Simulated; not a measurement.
System: P, space group Fd-3m (No. 227).

Starting cell:
```yaml
crystal:
  lattice:
    - [0.00000, 2.67040, 2.67040]
    - [2.67040, 0.00000, 2.67040]
    - [2.67040, 2.67040, 0.00000]
  atoms:
    - { symbol: P, position: [0.12500, 0.12500, 0.12500] }
    - { symbol: P, position: [0.87500, 0.87500, 0.87500] }
```

Method: plane-wave DFT, scalar-relativistic PAW made under PBE with cores redone for the functional, no dispersion; the given relaxed cell is scaled uniformly, energy at zero smearing counts from the unscaled cell, pressure at the given Fermi-Dirac smearing is positive in compression. Level: LDA, no spin polarisation.

| setting | value |
| --- | --- |
| wave cutoff | 420 eV |
| smearing width | 0.1 eV |
| k mesh | 12×12×12 |

V(given) is 19.04 Å³/atom.

Predict the energy change per atom and pressure against V/V(given). The V/V(given) takes the values 0.88, 0.92, 0.96, 1.00, 1.04, 1.08, 1.12.

A third-order Birch–Murnaghan fit gives V0 = 19.18 Å³/atom, B0 = 53 GPa and B′ = 3.1. The energy change per atom is 60.69 meV at V/V(given) 0.88 and 33.93 meV at 1.12; the lowest computed point is at V/V(given) 1.00 (0.00 meV). The pressure falls from 8.77 GPa at V/V(given) 0.88 to −4.77 GPa at 1.12, and changes sign near 1.01.

| V/V(given) | energy change per atom (meV) | pressure (GPa) |
| --- | --- | --- |
| 0.88 | 60.69 | 8.77 |
| 0.92 | 26.62 | 5.40 |
| 0.96 | 7.31 | 2.62 |
| 1.00 | 0.00 | 0.33 |
| 1.04 | 2.87 | −1.63 |
| 1.08 | 14.60 | −3.32 |
| 1.12 | 33.93 | −4.77 |

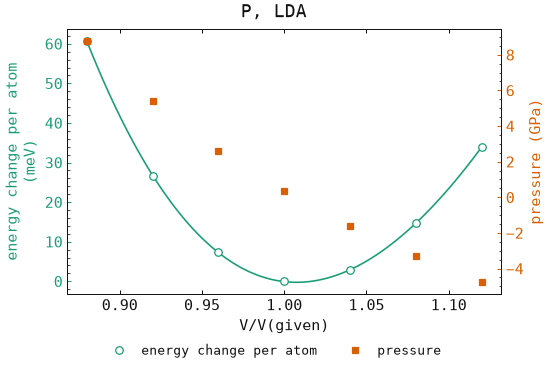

Cost: 7 timed runs behind this (inputs of 2 atoms) needed 0.49 to 0.63 s of wall time each (median 0.55 s), on 2 threads of Intel Xeon Platinum 8559C (Emerald Rapids). Launch command: `dft run input.yaml --threads 2 --pin off --max-ram 5120MiB --backend cpu --events-out ev --progress --plain --runs-dir out`. The hosts were shared, and the program was a development build.
